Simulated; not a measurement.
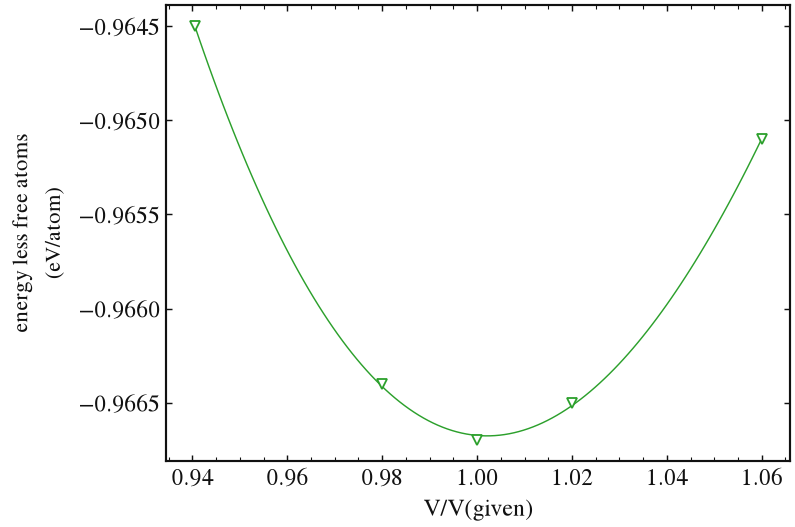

The plot gives the computed energy less free atoms against V/V(given) for Na, space group Fd-3m (No. 227).

The given structure:
```cif
data_structure
_symmetry_space_group_name_H-M 'P 1'
_symmetry_Int_Tables_number 1
_cell_length_a 5.3562
_cell_length_b 5.3562
_cell_length_c 5.3562
_cell_angle_alpha 60.000
_cell_angle_beta 60.000
_cell_angle_gamma 60.000
_cell_volume 108.65
loop_
_atom_site_label
_atom_site_type_symbol
_atom_site_fract_x
_atom_site_fract_y
_atom_site_fract_z
_atom_site_occupancy
Na1 Na 0.00000 0.00000 0.00000 1
Na2 Na 0.25000 0.25000 0.25000 1
```

Calculation: periodic Kohn-Sham DFT of a crystal at fixed atoms, scaled to the stated factor times the given cell; pressure positive in compression, energy less spherical unpolarised free atoms. Level: PBE.

method all-electron LAPW; relativity scalar; k mesh 10×10×10; occupations Fermi–Dirac; smearing width 0.03 eV; basis error target 0.5 (meV/atom); nucleus Gaussian.

V(given) is 54.33 Å³/atom.

From this curve and the settings, what does the calculation give for the pressure at the same points?

The pressure falls from 0.211 GPa at V/V(given) 0.941 to −0.148 GPa at 1.060, and changes sign near 1.003.

| V/V(given) | pressure (GPa) |
| --- | --- |
| 0.941 | 0.211 |
| 0.980 | 0.071 |
| 1.000 | 0.008 |
| 1.020 | −0.049 |
| 1.060 | −0.148 |

Time and hardware: 5 timed runs behind this (inputs of 2 atoms) needed 4.3 to 9.8 s of wall time each (median 4.8 s), on one thread (processor not recorded). The program was a development build.
